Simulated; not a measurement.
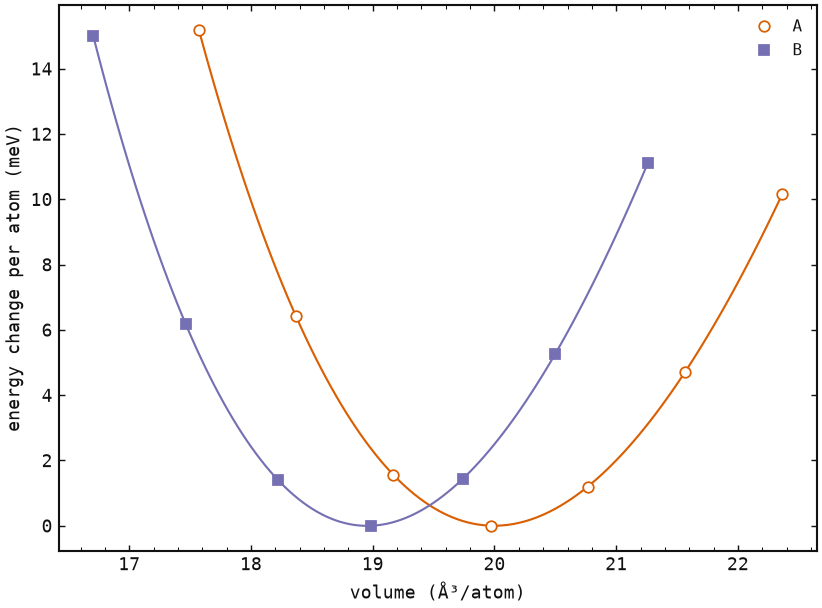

The figure compares two calculations of the energy against volume, each curve from its own zero. The first is for Li, space group P6_3/mmc (No. 194).

The cell holds 4 atoms.

Method: plane-wave DFT, scalar-relativistic PAW made under PBE with cores redone for the functional, no dispersion; the given relaxed cell is scaled uniformly, energy at zero smearing counts from the unscaled cell, pressure at the given Fermi-Dirac smearing is positive in compression. Level: LDA, no spin polarisation.

```json
{"setting": "wave cutoff", "value": "420 eV"}
{"setting": "smearing width", "value": "0.1 eV"}
{"setting": "k mesh", "value": "14×14×4"}
```

In the second, the level changes from LDA to BLYP, each curve being scaled from that level's own relaxed cell. The second calculation uses k mesh 13×13×4.

Question: Which of A and B is the second calculation, and what did the change do?

Answer: A. The equilibrium volume rises from 18.95 to 20.00 Å³/atom (+5.5 %) and the bulk modulus falls from 15.0 to 13.7 GPa (−8.7 %). As usual, the local density approximation binds more tightly than this gradient-corrected functional.

V0 and the bulk modulus come from third-order Birch–Murnaghan fits.

Timing: 14 timed runs behind this (inputs of 4 atoms) took 0.88 to 2.9 s of wall time each (median 1.4 s), on 2 threads of Intel Xeon Platinum 8375C (Ice Lake) or Intel Xeon Platinum 8488C (Sapphire Rapids). The hosts were shared with other jobs. The program was a development build.
